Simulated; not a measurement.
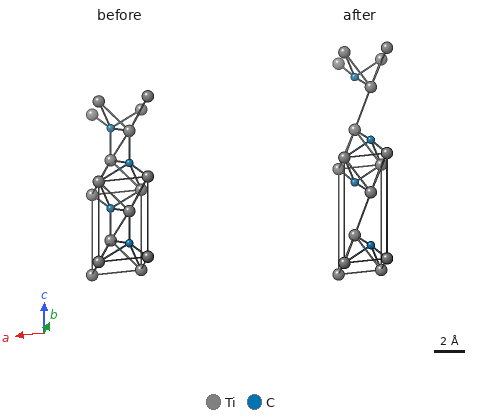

The structure of a crystal of Ti3C2 (built on the A-type sesquioxide_164 type) (coarse preliminary run) before (left) and after (right) a relaxation, at one scale.

Style: ball-and-stick. Shown: the cell of the calculation, repeated 1 × 1 × 2 with one cell outlined, from a free direction.

Case: anti-A-type sesquioxide type (P-3m1, No. 164).

All numbers below come from DFT r2SCAN, scalar-relativistic, plane waves, PAW. Set-up: plane-wave cutoff 500 eV; k-point mesh 6 × 6 × 4; occupations gaussian; smearing width 0.1 eV; no spin polarisation; cell and atoms relaxed; force threshold 0.04 eV/Å; at most 70 steps.

> Describe what moved and what it gained.

The largest moves relative to the cell, 0.50 Å, are those of C atoms. Largest moves by element: C 0.50 Å, Ti 0.24 Å. Cell: a = b 3.563 → 3.093 Å (−13.2 %), c 5.543 → 7.279 Å (+31.3 %). Volume −1.1 %. Some distances before and after: C–Ti 2.217 → 3.652 Å, Ti–Ti 2.611 → 3.151 Å, Ti–Ti 3.563 → 3.093 Å, C–Ti 2.465 → 2.200 Å. Near contacts open: C–Ti (2.22 → 3.65 Å). Bond angles that change, for instance: Ti–C–Ti 112.3° → 96.4°, Ti–C–Ti 163.1° → 174.8°, Ti–C–Ti 75.9° → 87.0°. The space group stays P-3m1 (No. 164). After 10 accepted moves (12 points after the start) the energy has fallen by 397 meV per atom. The largest force component goes from 1.8 to 0.034 eV/Å. The pressure goes from −6.68 to −0.15 GPa. At 2 points the geometry stayed and the basis and grid were re-selected for the new cell (energy shift of 8.1 meV per atom at most each time). The run took 48 s on 1 thread of Intel(R) Xeon(R) 6975P-C (Granite Rapids), with other jobs on the host, peak memory 0.56 GiB.
